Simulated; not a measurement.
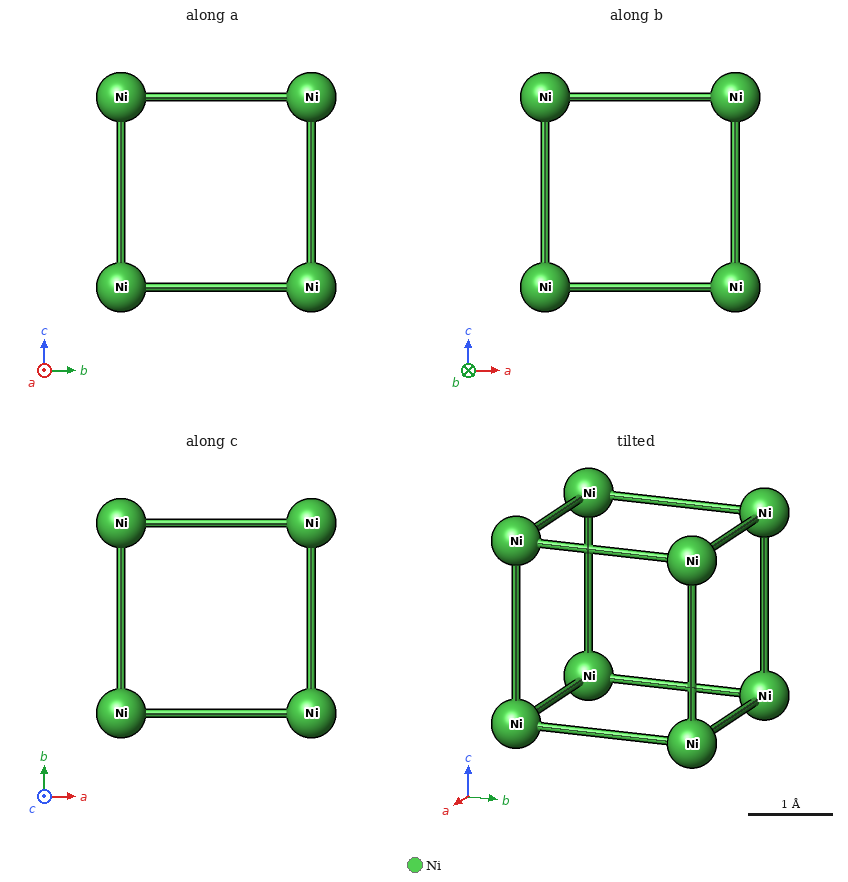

A ball-and-stick rendering, viewed along the a axis, along the b axis, along the c axis and slightly off an axis. The wireframe shows the conventional unit cell.

Lattice parameters: a = 2.2883 Å, b = 2.2883 Å, c = 2.2883 Å, α = 90.000°, β = 90.000°, γ = 90.000°.

Put the structure into a CIF in P1 with every atom of the cell.

Answer.
```cif
data_structure
_symmetry_space_group_name_H-M 'P 1'
_symmetry_Int_Tables_number 1
_cell_length_a 2.2883
_cell_length_b 2.2883
_cell_length_c 2.2883
_cell_angle_alpha 90.000
_cell_angle_beta 90.000
_cell_angle_gamma 90.000
_cell_volume 11.98
loop_
_atom_site_label
_atom_site_type_symbol
_atom_site_fract_x
_atom_site_fract_y
_atom_site_fract_z
_atom_site_occupancy
Ni1 Ni 0.0000 0.0000 0.0000 1
```

Provenance: a structure type filled with this element by a generator (whether the element takes this form wasn't checked). The geometry was optimised with DFT, PBEsol, plane waves (420 eV) with PAW, scalar-relativistic.

Timing: the PBEsol relaxation behind this took 7.4 s (wall time) on 2 threads of Arm Neoverse V1. The host was shared with other jobs. The program was a development build.
